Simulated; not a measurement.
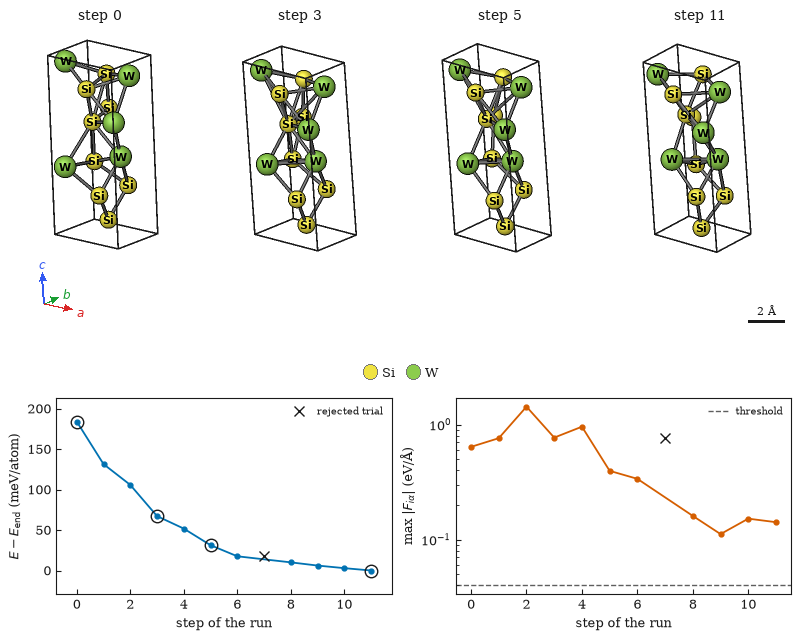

Frames of a relaxation of solid Si2W (a generated structure, set up in P1) (coarse preliminary run), marked on the history of the run. Style: ball-and-stick. Shown: the cell of the calculation, slightly off an axis.

Method: DFT PBE, scalar-relativistic, plane waves, PAW. Set-up: plane-wave cutoff 420 eV; k-point mesh 4 × 4 × 2; occupations gaussian; smearing width 0.1 eV; no spin polarisation; cell and atoms relaxed; force threshold 0.04 eV/Å; at most 70 steps.

Q: What happens along the run?

A: The run was cut off at its time limit before the relaxation converged, so the last structure is only a point on the way. A W atom moves most relative to the cell: 0.95 Å along [1 3 1]. By element the largest moves are W 0.95 Å, Si 0.86 Å. The volume changes by −8.1 %, with a 3.966 → 4.000 Å (+0.9 %), b 5.661 → 5.514 Å (−2.6 %), c 10.469 → 9.976 Å (−4.7 %), α 95.6° → 91.9°, β 98.1° → 102.6°, γ 90.7° → 96.7°. Among the contacts that change: Si–Si 4.050 → 2.786 Å, Si–W 2.945 → 4.197 Å, Si–W 3.688 → 2.639 Å, W–W 3.874 → 2.834 Å. New near contacts form: Si–W (3.69 → 2.64 Å), W–W (3.26 → 2.65 Å). Among the angles between lasting bonds that change: Si–Si–Si 148.5° → 98.6°, Si–Si–W 103.0° → 148.9°, Si–Si–Si 113.3° → 69.4°. The space group stays P1 (No. 1). The energy falls by 184 meV per atom in 10 accepted moves (11 points after the start). Largest force component: 0.64 eV/Å at the start, 0.14 eV/Å at the end. The pressure goes from −1.19 to −0.09 GPa. The line search rejected the trial step at point 7 of the run, counted from 0. From step 0 to 3: a Si atom moves most (0.45 Å), volume −5.4 %, energy −117 meV per atom. From step 3 to 5: a Si atom moves most (0.27 Å), volume −0.8 %, energy −35.9 meV per atom. From step 5 to 11: a Si atom moves most (0.53 Å), volume −2.0 %, energy −31.3 meV per atom.

| step | E − E(0), meV/atom | largest force component, eV/Å | pressure, GPa | volume, Å³/atom | note |
| --- | --- | --- | --- | --- | --- |
| 0 | 0.00 | 0.6402 | -1.19 | 19.292 |  |
| 1 | -52.53 | 0.7616 | 1.25 | 18.621 |  |
| 2 | -78.21 | 1.4307 | 2.28 | 18.245 |  |
| 3 | -116.76 | 0.7703 | 1.44 | 18.256 |  |
| 4 | -132.21 | 0.9586 | 0.76 | 18.211 |  |
| 5 | -152.70 | 0.3961 | -0.11 | 18.102 |  |
| 6 | -166.41 | 0.3376 | -0.06 | 17.828 |  |
| 7 | -166.19 | 0.7658 | 0.52 | 17.627 | rejected |
| 8 | -173.92 | 0.1607 | -0.08 | 17.780 |  |
| 9 | -177.87 | 0.1117 | -0.12 | 17.726 |  |
| 10 | -181.07 | 0.1521 | 0.31 | 17.688 |  |
| 11 | -183.98 | 0.1418 | -0.09 | 17.738 |  |

Run time: the PBE cell relaxation behind this (12 atoms in its input) was stopped at its time limit after 1.9 min of wall time on one thread of AMD EPYC 9R45 (Zen 5), with a peak memory of 0.55 GiB. The command was `dft run input.yaml --threads 1 --pin off --max-ram 2560MiB --backend cpu --events-out ev --progress --plain --runs-dir out`. The host was shared, so the time is rough. The program was a development build.
